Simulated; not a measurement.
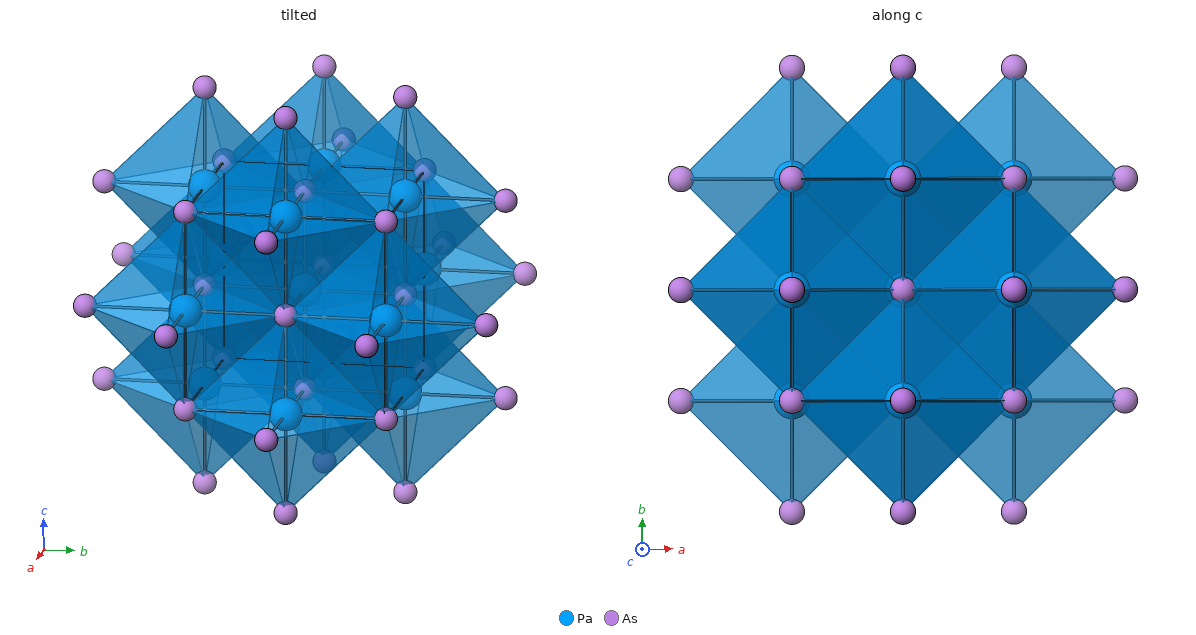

Polyhedral model, viewed slightly off an axis and along the c axis. The frame is the drawn cell (a repeat of the simulation cell); atoms at its boundary are shown with their periodic copies. A few atoms beyond the faces are included.

PaAs, a = 5.789 Å, b = 5.789 Å, c = 5.789 Å, α = 89.92°, β = 89.92°, γ = 89.92°. Strictly the space group is R-3m (No. 166, within 0.01 Å). It is a distorted form of a face-centred cubic structure, space group Fm-3m (No. 225) within 0.25 Å: rock salt (NaCl type). The initial geometry was a structure type filled with these elements by a generator (whether the compound takes this form wasn't checked). Earlier steps of the study may have refined or changed the cell and positions. The program was used for an electronic-structure calculation on it.

This one geometry was computed with an electronic-structure code (DFT, plane waves, PAW) at five levels of theory: PBE, PBEsol, r2SCAN, PBE with spin-orbit coupling and LDA.

Which level gives the highest pressure at this volume, and what does that say about its equilibrium volume?

Answer. Highest: PBE (0.0 GPa) and PBE with spin-orbit coupling (0.1 GPa), which points to the largest equilibrium volume. Lowest, with the smallest volume: LDA (-6.1 GPa). Levels within 0.5 GPa of each other can't be told apart.

How does the band gap change with the level of theory?

Answer. All levels give a metal.

Collect the results in a table.

Answer.
| level | cutoff (eV) | k-mesh of the run's cell | gap (eV) | pressure (GPa) |
| --- | --- | --- | --- | --- |
| PBE | 420 | 10×10×10 | metal | 0.0 |
| PBEsol | 420 | 10×10×10 | metal | -4.2 |
| r2SCAN | 500 | 10×10×10 | metal | -0.5 |
| PBE with spin-orbit coupling | 420 | 10×10×10 | metal | 0.1 |
| LDA | 420 | 10×10×10 | metal | -6.1 |

Gaps are taken on the k-mesh, the band path or extra points of each run.

Wall-clock times with 2 atoms in the input: PBE single point, 2.5 s; PBEsol single point, 9.7 s; LDA single point, 9.9 s; r2SCAN single point, 41 s; PBE single point with spin-orbit coupling, 1.7 min. They ran on 2 threads of Arm Neoverse V2. Launch command: `dft run input.yaml --threads 2 --pin off --max-ram 3072MiB --backend cpu --events-out ev --progress --plain --runs-dir out`. Each time covers all that its run computed. The hosts were shared, and the program was a development build.
